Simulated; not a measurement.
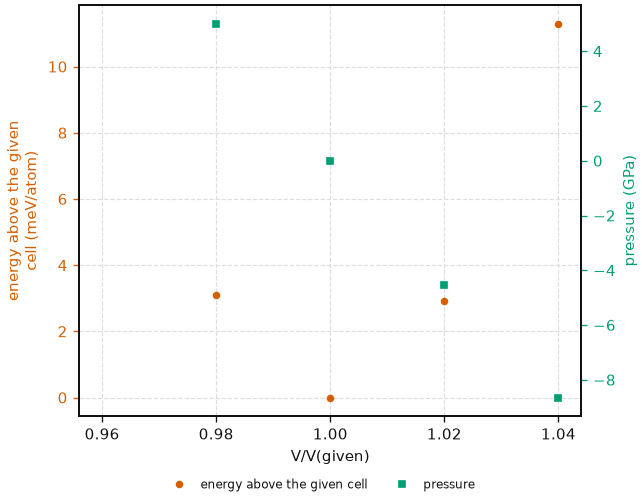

Plotted: energy above the given cell and pressure against V/V(given) for HfB₂, space group P6/mmm (No. 191) (cell built by us, not taken from a database).

The given structure:
```yaml
crystal:
  lattice:
    - [3.16515, 0.00000, 0.00000]
    - [-1.58258, 2.74110, 0.00000]
    - [0.00000, 0.00000, 3.50089]
  atoms:
    - { symbol: Hf, position: [0.00000, 0.00000, 0.00000] }
    - { symbol: B, position: [0.33333, 0.66667, 0.50000] }
    - { symbol: B, position: [0.66667, 0.33333, 0.50000] }
```

Computed with an electronic-structure code: plane-wave density functional theory, PAW datasets, Gaussian smearing 0.05 eV: equation of state, the given zero-pressure cell scaled in volume with shape and atoms relaxed (as far as symmetry leaves them free). Level: RPBE, no spin polarisation. The state reached is without moments.

```
                setting   value
exact exchange fraction       0
          fraction rule   fixed
     exchange screening   0 1/Å
            wave cutoff  420 eV
                 k mesh   8×8×8
```

V(given) is 10.12 Å³/atom.

The point at V/V(given) 0.96 is left out of the plot. What does the calculation give there?

| V/V(given) | energy above the given cell (meV/atom) | pressure (GPa) |
| --- | --- | --- |
| 0.96 | 12.88 | 10.54 |

Keep in mind: no spin-orbit coupling, which matters for these elements.

Timing: 5 of the runs behind this (RPBE fixed-volume relaxation; inputs of 3 atoms) took 2 to 2.1 s of wall time each (median 2 s), on 4 threads of Arm Neoverse V2. Launch command: `dft run input.yaml --threads 4 --pin off --max-ram 8192MiB --backend cpu --events-out ev --progress --plain --runs-dir out`. The hosts were shared with other jobs. The program was a development build.
